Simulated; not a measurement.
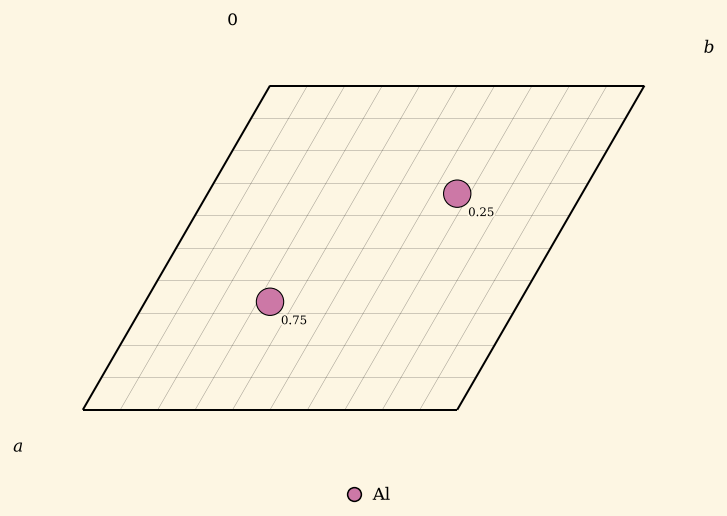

Plan of a unit cell projected along c (a down the page, b across); the numbers are heights as fractions of c, and atoms on the cell's edges are repeated. The grid marks tenths of a and b. Source: the geometry relaxed with the program, DFT, LDA (PW92), plane waves (420 eV) with PAW, scalar-relativistic; the starting structure was generated, so it need not be a known form of this composition. Geometry calculated from the standardised cell; symmetry tolerance 0.002 Å.

a = 2.836 Å, b = 2.836 Å, c = 4.573 Å, α = 90.00°, β = 90.00°, γ = 120.00°.

**What does the cell contain?**

2 Al: Al, Z = 2.

**Give the fractional coordinates of all atoms, to two places.**

| atom | x | y | z |
| --- | --- | --- | --- |
| Al | 0.33 | 0.67 | 0.25 |
| Al | 0.67 | 0.33 | 0.75 |

The run behind this (2 atoms in its input) took 2.4 s (wall time) on 2 threads of Arm Neoverse V2. The host was shared, so the time is rough. The program was a development build.
